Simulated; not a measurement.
System: Si, space group Fm-3m (No. 225).

The given structure:
```
Si
1.0
     0.00000    1.93278    1.93278
     1.93278    0.00000    1.93278
     1.93278    1.93278    0.00000
Si
1
Direct
  0.00000 0.00000 0.00000
```

Input of one of the runs behind the figure:
```
crystal:
  lattice:
    - [0.0, 1.9066621055, 1.9066621055]
    - [1.9066621055, 0.0, 1.9066621055]
    - [1.9066621055, 1.9066621055, 0.0]
  atoms:
    - { symbol: Si, position: [0.0, 0.0, 0.0] }
hamiltonian:
  xc: pbe
  pseudopotentials:
    kind: paw
    paw:
      Si: "pseudopotentials/Si.paw"
basis:
  ecutwfc: 420
  fft_grid_basis: typed
kpoints:
  mp_grid: { grid: [16, 16, 16], shift: [0, 0, 0] }
magnetization:
  spin_polarized: false
scf:
  occupations: { method: fermi_dirac, width: 0.1 }
  lower_state_search: "off"
output:
  stress: true
```

Run as:
```bash
dft run input.yaml --threads 1 --pin off --max-ram 3584MiB --backend cpu --events-out ev --progress --plain --runs-dir out
```

Computed with an electronic-structure code: plane-wave DFT, scalar-relativistic PAW made under PBE with cores redone for the functional, no dispersion; the given relaxed cell is scaled uniformly, energy at zero smearing counts from the unscaled cell, pressure at the given Fermi-Dirac smearing is positive in compression. Level: PBE, no spin polarisation.

wave cutoff 420 eV; smearing width 0.1 eV; k mesh 16×16×16.

V(given) is 14.44 Å³/atom.

What does the calculation give for the energy change per atom and pressure against V/V(given)? The V/V(given) takes the values 0.88, 0.92, 0.96, 1.00, 1.04, 1.08, 1.12.

A third-order Birch–Murnaghan fit gives V0 = 14.46 Å³/atom, B0 = 85.5 GPa and B′ = 4.4. The energy change per atom is 71.27 meV at V/V(given) 0.88 and 44.43 meV at 1.12; the lowest computed point is at V/V(given) 1.00 (0.00 meV). The pressure falls from 14.44 GPa at V/V(given) 0.88 to −7.28 GPa at 1.12, and changes sign near 1.00.

```tsv
V/V(given)	energy change per atom (meV)	pressure (GPa)
0.88	71.27	14.44
0.92	29.75	8.76
0.96	7.07	4.06
1.00	0.00	0.22
1.04	5.55	-2.88
1.08	21.09	-5.34
1.12	44.43	-7.28
```

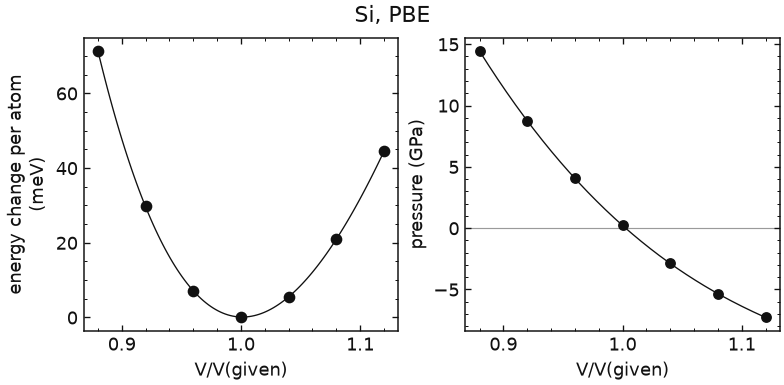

Run times: 7 timed runs behind this (PBE equation of state) took 1.1 to 2.2 s of wall time each (median 1.6 s), on one thread of Intel Xeon Platinum 8259CL (Skylake/Cascade Lake). The hosts were shared, and the program was a development build.
